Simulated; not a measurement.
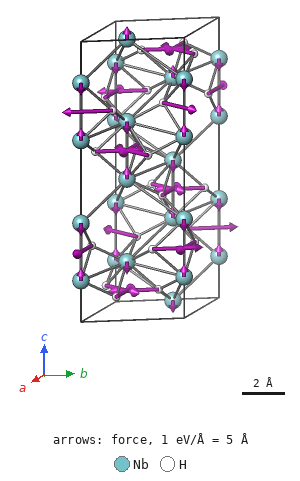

Starting geometry of solid Nb2H3 (built on the corundum_167 type) (coarse preliminary run) with the computed forces as purple arrows. A ball-and-stick model of the conventional cell (3 times the calculation's cell), seen slightly off an axis. Lengths and directions refer to the drawn axes.

Case: corundum type (R-3c, No. 167).

Level of theory: DFT PBE, scalar-relativistic, plane waves, PAW. (plane-wave cutoff 420 eV; k-point mesh 6 × 6 × 6; occupations gaussian; smearing width 0.1 eV; no spin polarisation; cell and atoms relaxed; force threshold 0.04 eV/Å; at most 70 steps)

### Is this structure relaxed? If not, where do the atoms go?

It isn't relaxed: the largest force vector, on H atoms, is 0.50 eV/Å. The final displacements follow the starting forces only in part (cosine between the two patterns 0.62). The largest moves relative to the cell, 0.23 Å, are those of Nb atoms. Largest moves by element: Nb 0.23 Å, H 0.23 Å. The drawn cell changes as follows: a = b 5.053 → 5.048 Å (−0.1 %), c 13.795 → 12.071 Å (−12.5 %); the volume changes by −12.7 %. Near-neighbour distances that change, for instance: Nb–Nb 4.078 → 3.100 Å, Nb–Nb 3.417 → 3.111 Å, H–Nb 2.093 → 1.974 Å, Nb–Nb 2.819 → 2.935 Å. New near contacts form: Nb–Nb (4.08 → 3.10 Å). Among the angles between lasting bonds that change: Nb–H–Nb 120.4° → 104.5°, Nb–H–Nb 84.7° → 96.0°, Nb–H–Nb 93.6° → 101.8°. The space group stays R-3c (No. 167). Over 5 accepted moves (6 points after the start) the energy falls by 130 meV per atom. The largest force component goes from 0.5 to 0.01 eV/Å. The pressure goes from −9.03 to −0.01 GPa. The SCF was repeated once at an unchanged geometry on a basis and grid sized afresh for the cell, which shifted the energy by 0.8 meV per atom at most.

The PBE cell relaxation behind this (10 atoms in its input) took 24 s of wall time on one thread of Intel Xeon 6975P-C (Granite Rapids), with a peak memory of 0.45 GiB. Launch command: `dft run input.yaml --threads 1 --pin off --max-ram 2560MiB --backend cpu --events-out ev --progress --plain --runs-dir out`. The host was shared with other jobs. The program was a development build.
